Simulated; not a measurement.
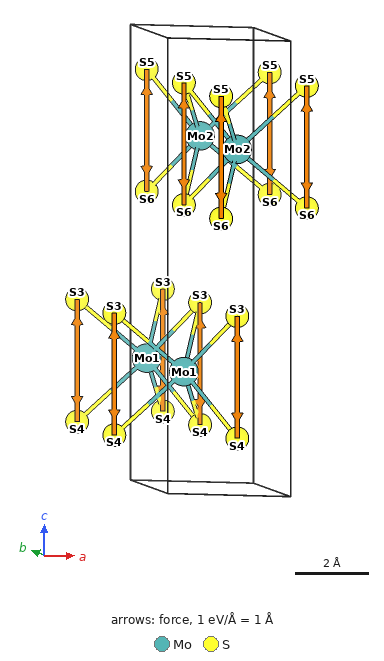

Starting geometry of crystalline MoS$_{2}$ (built on the 2H (MoS2) bulk type) with the computed forces as orange arrows. A ball-and-stick model of the cell of the calculation, repeated 1 × 2 × 1 with one cell outlined, seen slightly off an axis.

All numbers below come from DFT, PBEsol, plane waves, PAW.

Input
```yaml
crystal:
  lattice:
    - [3.46818458, 0.0, 0.0]
    - [-1.73409229, 3.0035359513, 0.0]
    - [0.0, 0.0, 12.60751792]
  atoms:
    - { symbol: Mo, position: [0.3333333333, 0.6666666667, 0.25] }
    - { symbol: Mo, position: [0.6666666667, 0.3333333333, 0.75] }
    - { symbol: S, position: [0.6666666667, 0.3333333333, 0.3842952269] }
    - { symbol: S, position: [0.6666666667, 0.3333333333, 0.1157047731] }
    - { symbol: S, position: [0.3333333333, 0.6666666667, 0.8842952269] }
    - { symbol: S, position: [0.3333333333, 0.6666666667, 0.6157047731] }
kpoints:
  mp_grid: { grid: [9, 9, 2] }
hamiltonian:
  xc: pbesol
scf:
  occupations: { method: fermi_dirac, width: 0.03 }
relax:
  f_tol: 0.01
  cell: {}
  max_steps: 120
```

Launched with:
```bash
dft run input.yaml --threads 2 --pin off --max-ram 2211MiB --backend cpu --events-out ev --progress --plain --runs-dir out
```

> Is this structure relaxed? If not, where do the atoms go?

It isn't relaxed: the largest force vector, on S atoms, is 2.98 eV/Å. The atoms end up moving mostly along the starting forces (cosine between the two patterns 1.00). The largest moves relative to the cell, 0.13 Å, are those of S3, S4, S5 and S6. S5 goes along −c. Mo stays in place. Cell: a = b 3.468 → 3.141 Å (−9.4 %), c 12.608 → 12.575 Å (−0.3 %). Volume −18.2 %. Some distances before and after: Mo1–S3 2.622 → 2.392 Å. The space group stays P6_3/mmc (No. 194). The energy falls by 529 meV per atom in 5 accepted moves (6 points after the start). Largest force component: 3 eV/Å at the start, 0.0013 eV/Å at the end. Pressure: −24.41 GPa at the start and 0.03 GPa at the end. The SCF was repeated once at an unchanged geometry on a basis and grid sized afresh for the cell, which shifted the energy by 0.2 meV per atom at most.

Cost: the PBEsol relaxation behind this (6 atoms in its input) took 14 s of wall time on 2 threads of Arm Neoverse V2, with a peak memory of 0.43 GiB. The host was shared, so the time is rough. The program was a development build.
